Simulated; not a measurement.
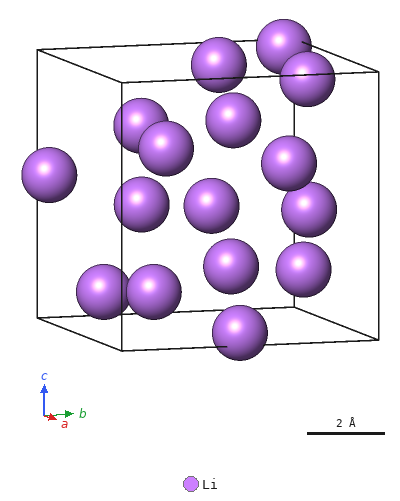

Starting frame of a dynamics run of a 16-atom cell of Li. It starts from the last geometry of an earlier run, with fresh velocities. The picture is a spheres-only view of the simulation cell, seen slightly off an axis.

Computed with DFT PBE, scalar-relativistic, plane waves, PAW.

Input
```yaml
crystal:
  lattice:
    - [7.094447, 0.0, 0.0]
    - [0.0, 7.094447, 0.0]
    - [0.0, 0.0, 7.094447]
  atoms:
    - { symbol: Li, position: [0.00040113, -0.0457127, -0.03141905] }
    - { symbol: Li, position: [0.45687918, -0.10433593, -0.09335211] }
    - { symbol: Li, position: [-0.06612778, 0.47637896, 0.03649384] }
    - { symbol: Li, position: [0.02239246, 0.03425152, 0.53051843] }
    - { symbol: Li, position: [0.19931329, 0.18866991, 0.11040625] }
    - { symbol: Li, position: [0.50530309, 0.53547062, -0.01981153] }
    - { symbol: Li, position: [0.44481385, -0.09338006, 0.41850934] }
    - { symbol: Li, position: [0.5508678, 0.26709675, 0.15046419] }
    - { symbol: Li, position: [0.05639139, 0.38274273, 0.4107414] }
    - { symbol: Li, position: [0.23856509, 0.67080883, 0.19072218] }
    - { symbol: Li, position: [0.31544404, 0.29571836, 0.73988307] }
    - { symbol: Li, position: [0.55310584, 0.49121971, 0.46261327] }
    - { symbol: Li, position: [0.82466899, 0.75985204, 0.24737283] }
    - { symbol: Li, position: [0.73356824, 0.25457284, 0.70782878] }
    - { symbol: Li, position: [0.1789813, 0.69898584, 0.72678785] }
    - { symbol: Li, position: [0.72919452, 0.73476136, 0.63233085] }
basis:
  ecutwfc: 420.0
kpoints:
  mp_grid: { grid: [3, 3, 3] }
hamiltonian:
  xc: pbe
scf:
  occupations: { method: fermi_dirac, width: 0.11 }
  lower_state_search: "off"
md:
  timestep: 1
  n_steps: 100
  ensemble: npt_langevin
  temperature: 910.0
  initial_velocities: maxwell_boltzmann
  seed: 333684
  friction: 0.05
  pressure: 1.0
  fix_cell: [shape]
```

Launched with:
```bash
dft run input.yaml --threads 1 --pin off --max-ram 3072MiB --backend cpu --events-out ev --progress --plain --runs-dir out
```

Q: Predict how the run goes.

A: Over the second half the temperature averages 990 K (spread ±205 K). The potential energy still changes at the end, so equilibrium isn't shown. The potential energy in the second half lies on average 7.6 meV per atom below the first frame. The mean pressure there is −0.2 GPa. The volume ends +10.0 % from the start. Root-mean-square distances from the starting positions over the second half, with the common drift of all atoms taken out: Li 0.75 Å. That is already a fair part of the typical shortest distance between atoms in the first frame, about 2.6 Å and still growing, as in a liquid, though 100 fs is too short to measure diffusion. The conserved quantity stays between −0.035 and 0.0089 meV per atom of its start. A straight-line fit has a slope that amounts to +0.0092 meV per atom over 100 fs (under 0.1 % of the mean kinetic energy), and the ripple about it is under 0.1 % of the kinetic energy's fluctuation. With a drift under 2 % and a ripple under 7 %, the integration is accurate.

Along the run (each row but the first and the last is the mean over the interval that it begins):

| time (fs) | potential energy (meV/atom) | T (K) | p (GPa) |
| --- | --- | --- | --- |
| 0.0 | 0.0 | 853 | 0.4 |
| 10.0 | -13.6 | 1075 | 0.3 |
| 20.0 | -10.5 | 1034 | 0.3 |
| 30.0 | 0.6 | 1063 | 0.2 |
| 40.0 | 1.5 | 1065 | 0.1 |
| 50.0 | -13.5 | 1280 | 0.2 |
| 60.0 | -18.8 | 1050 | -0.1 |
| 70.0 | -10.5 | 989 | -0.3 |
| 80.0 | -5.1 | 908 | -0.4 |
| 90.0 | 7.7 | 752 | -0.5 |
| 100.0 | 16.1 | 706 | -0.5 |

The paths of the atoms:

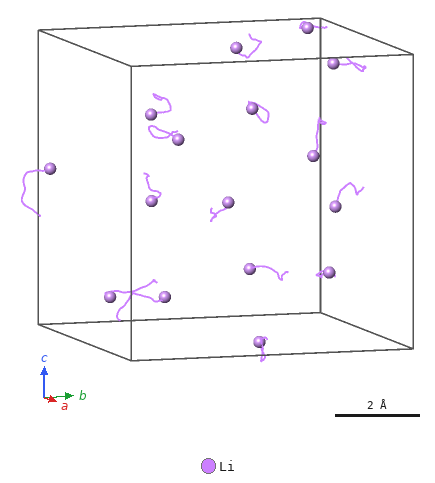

Run time: a run of the PBE dynamics calculation behind this (16 atoms in its input) took 9.2 min of wall time on one thread of Arm Neoverse V2. The host was shared, so the time is rough. The program was a development build.
